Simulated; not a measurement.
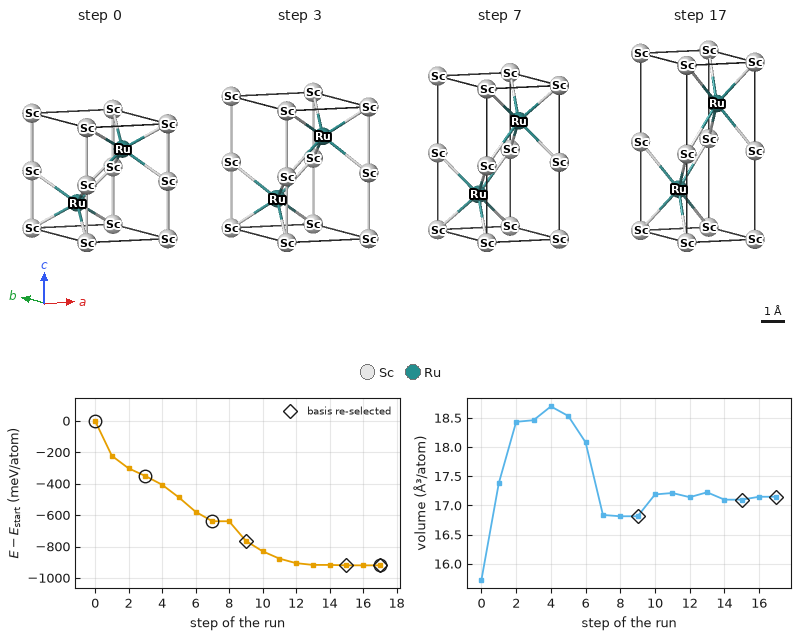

Frames of a relaxation of crystalline ScRu (built on the nickel arsenide_194 type) (coarse preliminary run), marked on the history of the run. A ball-and-stick model of the cell of the calculation, seen from a free direction.

Case: nickel arsenide type (P6_3/mmc, No. 194).

These are results of an electronic-structure code, DFT PBE, scalar-relativistic, plane waves, PAW, not measurements.

Input file:
```yaml
crystal:
  lattice:
    - [3.7046813137, 0.0, 0.0]
    - [-1.8523406568, 3.2083481305, 0.0]
    - [0.0, 0.0, 5.2924023205]
  atoms:
    - { symbol: Sc, position: [0.0, 0.0, 0.0] }
    - { symbol: Sc, position: [0.0, 0.0, 0.5] }
    - { symbol: Ru, position: [0.3333333333, 0.6666666667, 0.25] }
    - { symbol: Ru, position: [0.6666666667, 0.3333333333, 0.75] }
basis:
  ecutwfc: 420
kpoints:
  mp_grid: { grid: [6, 6, 4] }
hamiltonian:
  xc: pbe
scf:
  occupations: { method: gaussian, width: 0.1 }
  lower_state_search: "off"
output:
  forces: true
  stress: true
  eigenvalues: true
relax:
  adjacent_minimum: "off"
  f_tol: 0.04
  max_steps: 70
  cell: { stress_tol: 0.4 }
```

Launched with:
```bash
dft run input.yaml --threads 1 --pin off --max-ram 2560MiB --backend cpu --events-out ev --progress --plain --runs-dir out
```

What happens along the run?

Answer. After 14 accepted moves (17 points after the start) the energy has fallen by 920 meV per atom. All forces vanish by symmetry, so only the cell relaxes. Pressure: 29.01 GPa at the start and 0.07 GPa at the end. At 3 points the geometry stayed and the basis and grid were re-selected for the new cell (energy shift of 125 meV per atom at most each time). The atoms keep their places relative to the cell (all moves are under 0.005 Å). The drawn cell changes as follows: a = b 3.705 → 3.116 Å (−15.9 %), c 5.292 → 8.161 Å (+54.2 %); the volume changes by +9.1 %. Among the contacts that change: Sc1–Sc2 2.646 → 4.080 Å, Sc1–Sc1 3.705 → 3.116 Å, Sc1–Ru3 2.515 → 2.720 Å. Near contacts open: Sc1–Sc2 (2.65 → 4.08 Å). Among the angles between lasting bonds that change: Sc1–Ru3–Sc2 63.5° → 97.2°, Ru3–Sc1–Ru4 85.1° → 110.1°, Ru3–Sc1–Ru3 94.9° → 69.9°. The space group stays P6_3/mmc (No. 194). Cost: 54 s on 1 thread of Arm Neoverse V1 (shared host), peak memory 0.37 GiB. Energy changes below include the shifts from bases selected anew. From step 0 to 3: volume +17.4 %, energy −351 meV per atom. From step 3 to 7: volume −8.8 %, energy −288 meV per atom. From step 7 to 17: volume +1.9 %, energy −281 meV per atom.

```
step  E − E(0), meV/atom  pressure, GPa  volume, Å³/atom                      note
   0                0.00          29.01           15.726                          
   1             -222.50          12.07           17.382                          
   2             -302.35           4.29           18.433                          
   3             -350.98           3.08           18.461                          
   4             -406.58           0.11           18.698                          
   5             -487.16          -1.54           18.534                          
   6             -578.63          -3.19           18.082                          
   7             -639.12           0.10           16.837                          
   8             -639.16          -0.04           16.815                          
   9             -763.80           8.26           16.815  same geometry, new basis
  10             -830.30           3.81           17.189                          
  11             -876.87           2.23           17.214                          
  12             -905.93           1.32           17.142                          
  13             -917.07          -0.68           17.226                          
  14             -917.31           0.23           17.100                          
  15             -919.71           0.56           17.100  same geometry, new basis
  16             -919.96           0.07           17.150                          
  17             -919.97           0.07           17.150  same geometry, new basis
```
